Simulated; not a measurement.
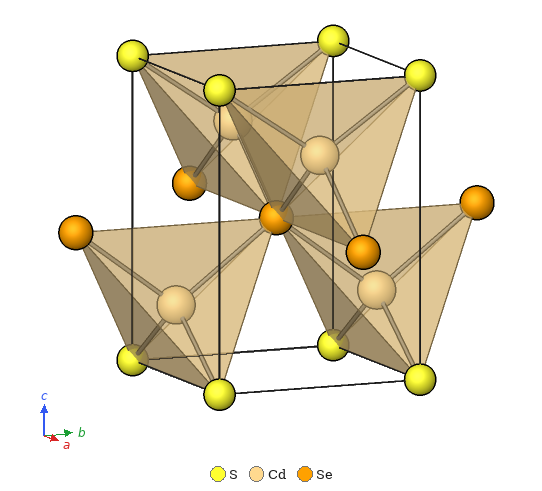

Crystal structure, polyhedral style, seen slightly off an axis. The parallelepiped is the simulation cell. Some atoms of the next cells are drawn as well.

Input file:
```yaml
crystal:
  lattice:
    - [4.2477476704, 0.0, 0.0]
    - [0.0, 4.2477476704, 0.0]
    - [0.0, 0.0, 6.0010680105]
  atoms:
    - { symbol: S, position: [0.0, 0.0, 0.0] }
    - { symbol: Cd, position: [0.0, 0.5, 0.7619663855] }
    - { symbol: Se, position: [0.5, 0.5, 0.5] }
    - { symbol: Cd, position: [0.5, 0.0, 0.2380336145] }
kpoints:
  mp_grid: { grid: [4, 4, 2] }
hamiltonian:
  xc: r2scan
scf:
  occupations: { method: fixed }
gw:
  n_empty_bands: 407
  ecut_chi: 140
  qp_bands: [v2, c2]
  qp_kpoints: band_edges
  screening: { model: contour_deformation }
```
Run as:
```sh
dft run input.yaml --threads 2 --pin off --max-ram 3686MiB --backend cpu --events-out ev --progress --plain --runs-dir out
```

Run with G0W0 on r2SCAN, plane waves, PAW and these settings: plane waves up to 500 eV, a 4×4×2 mesh of k-points, no spin polarisation.

Is the electronic structure metallic or gapped?

Answer. A semiconductor with a GW gap of 1.69 eV on the k-mesh; by the Kohn–Sham levels that the GW step starts from, with a gap of 1.23 eV, direct.

Starting structure: a structure type filled with these elements by a generator (whether the compound takes this form wasn't checked). Earlier steps of the study may have refined or changed the cell and positions. It was the input of a calculation with the program.

Time and hardware: the run behind this (4 atoms in its input) took 7 min of wall time on 2 threads of Arm Neoverse V1, with a peak memory of 1.7 GiB. The host was shared with other jobs. The program was a development build.
